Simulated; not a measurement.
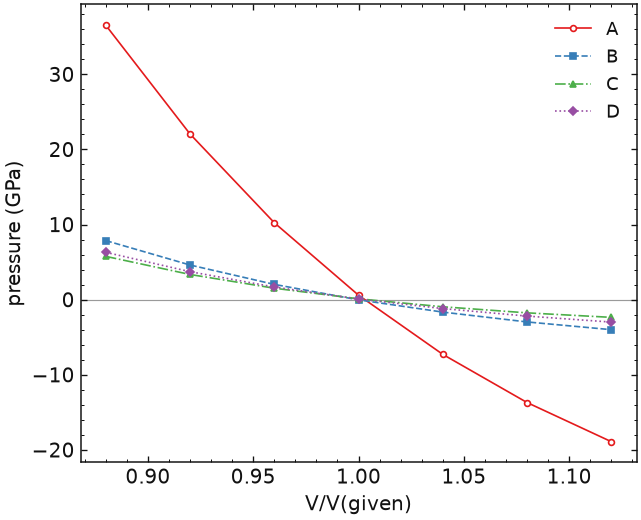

Plotted: pressure against V/V(given), with one curve for each element, for Bi, Cd, Pb and W (all in space group Pm-3m (No. 221)). The labels are replaced by letters.

Computed with an electronic-structure code: plane-wave DFT, scalar-relativistic PAW made under PBE with cores redone for the functional, no dispersion; the given relaxed cell is scaled uniformly, energy at zero smearing counts from the unscaled cell, pressure at the given Fermi-Dirac smearing is positive in compression. Level: PBE, no spin polarisation.

```csv
setting,value
wave cutoff,420 eV
smearing width,0.1 eV
```

Q: Which letter stands for which compound?

A: A: W; B: Bi; C: Cd; D: Pb.

Timing: 28 timed runs behind this (PBE equation of state) needed 3.6 to 6.4 s of wall time each (median 5.2 s), on one thread (processor not recorded). The program was a development build.
